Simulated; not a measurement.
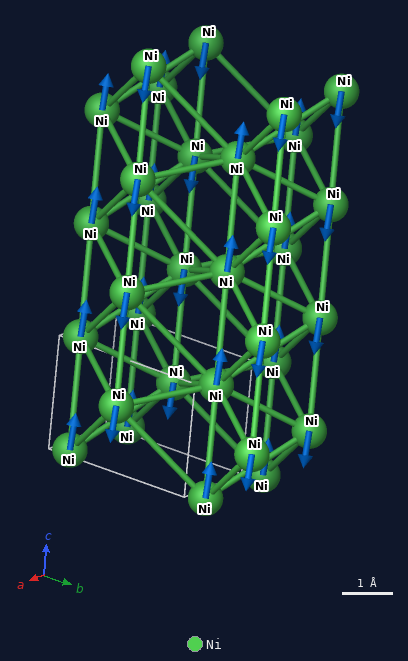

This is a relaxation of a crystal of Ni (built on the Bi_12 type) (coarse preliminary run). The starting structure is drawn; blue arrows show the displacements (the part carried along by the change of the cell is left out), magnified 3 times.

The picture is a ball-and-stick view of the cell of the calculation, repeated 2 × 2 × 4 with one cell outlined, seen slightly off an axis.

Case: Bi type (C2/m, No. 12).

All numbers below come from DFT PBE, scalar-relativistic, plane waves, PAW. Set-up: plane-wave cutoff 420 eV; k-point mesh 6 × 6 × 8; occupations gaussian; smearing width 0.1 eV; collinear spin; cell and atoms relaxed; force threshold 0.04 eV/Å; at most 70 steps.

**Describe the change and its energy.**

The energy falls by 427 meV per atom in 12 accepted moves (14 points after the start). The largest force component goes from 0.6 to under 0.0001 eV/Å. Pressure: 21.84 GPa at the start and 0.00 GPa at the end. The SCF was repeated twice at an unchanged geometry on a basis and grid sized afresh for the cell, which shifted the energy by 34.2 meV per atom at most. The largest moves relative to the cell, 0.26 Å, are those of Ni atoms. The drawn cell changes as follows: a = b 3.159 → 2.954 Å (−6.5 %), c 2.305 → 2.525 Å (+9.6 %), α 104.9° → 90.0°, β 104.9° → 90.0°, γ 85.0° → 90.0°; the volume changes by +2.6 %. Among the contacts that change: Ni–Ni 3.282 → 2.441 Å, Ni–Ni 2.681 → 2.441 Å, Ni–Ni 2.203 → 2.440 Å, Ni–Ni 2.305 → 2.525 Å. New near contacts form: Ni–Ni (3.28 → 2.44 Å). The space group (tolerance 0.01 Å) goes from C2/m (No. 12) to I4/mmm (No. 139).

The PBE cell relaxation behind this (2 atoms in its input) took 1.9 min (wall time) on one thread (processor not recorded). The program was a development build.
